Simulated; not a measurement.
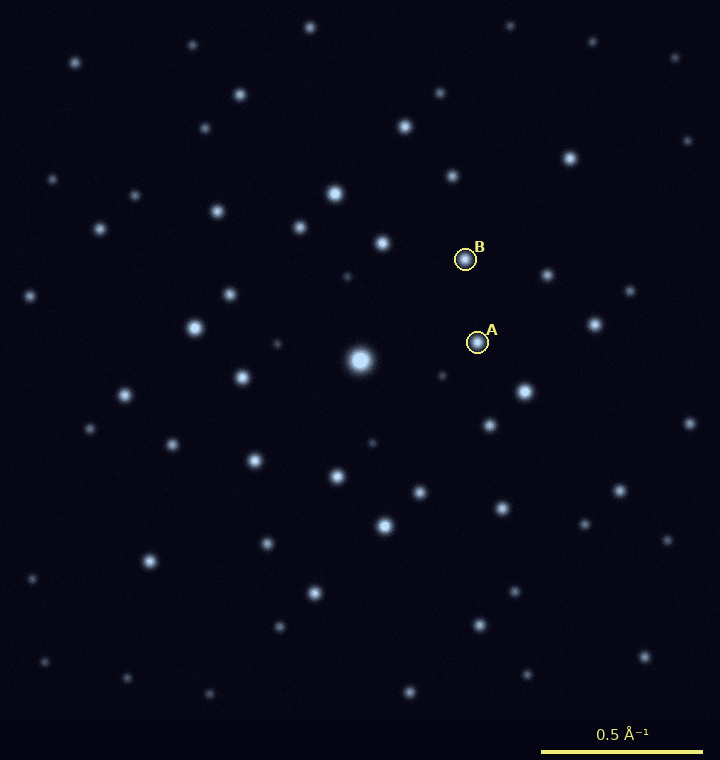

Computed electron diffraction pattern, 100 kV, single scattering only, B = 1 Å². Two individuals of a reflection twin are superposed (a geometric construction: whether this twin forms is not tested). Crystal: YCrO3, space group Pm-3m (No. 221), a = 3.82 Å, zone axis [110]. Structure: the geometry relaxed with the program, DFT, PAW plane waves, pbe; the starting structure was generated, so it need not be a known form of this composition.

```
Cr O Y
1.0
     3.81982    0.00000    0.00000
     0.00000    3.81982    0.00000
     0.00000    0.00000    3.81982
Cr O Y
1 3 1
Direct
  0.00000 0.00000 0.00000
  0.50000 0.00000 0.00000
  0.00000 0.50000 0.00000
  0.00000 0.00000 0.50000
  0.50000 0.50000 0.50000
```

In the first individual spot A is -1 1 0 and spot B is -1 1 1.

Find the twin plane.

Answer. (1-1-1). The spot positions of the combined pattern are mirror-symmetric about the row through 1 -1 -1 (d = 2.205 Å), which both individuals share, while a single individual has only symmetry 2mm without that mirror line. Friedel's law adds the mirror line at right angles, so a twin on (1-12) would give the same picture; the more widely spaced plane was used.

Which other reflections coincide?

Answer. Off the common row, 1 -1 2, 2 -2 4 and their kin fall on spots of the second individual; about 25 % of the first individual's visible spots are shared.

The run behind this (5 atoms in its input) took 30 s of wall time on 2 threads of Arm Neoverse V2. Command: `dft run input.yaml --threads 2 --pin off --max-ram 4096MiB --backend cpu --events-out ev --progress --plain --runs-dir out`. The host was shared with other jobs. The program was a development build.
